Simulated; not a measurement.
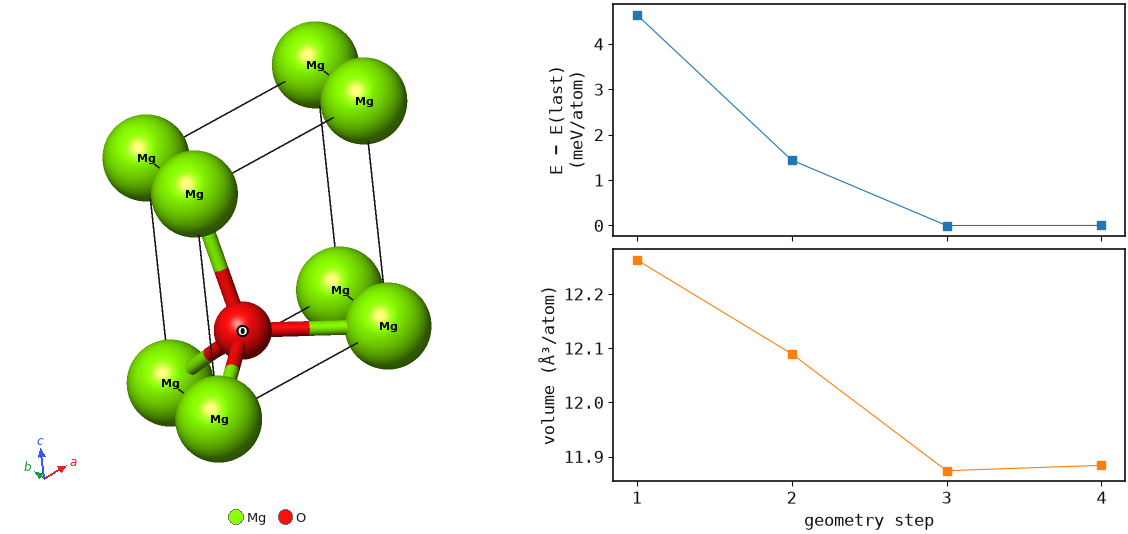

Beside the plot: the structure at the start.

History of a geometry optimisation. MgO (F-43m, 2 atoms in the cell); DFT, r2SCAN, plane waves, PAW; cutoff 500 eV, 8×8×8 k-mesh, Fermi–Dirac smearing of 0.02 eV. Atoms and cell relax. A closing SCF on a freshly chosen basis isn't drawn.

The optimisation met its thresholds at geometry 4, counting the start as the first. The energy fell by about 4.6 meV/atom from the first step to the last. All forces vanish by symmetry, so only the cell moves. The volume shrinks from 12.26 to 11.88 Å³ per atom (−3.1 %).

Timing: the r2SCAN relaxation behind this (2 atoms in its input) needed 6.2 s of wall time on 2 threads (processor not recorded). The program was a development build.
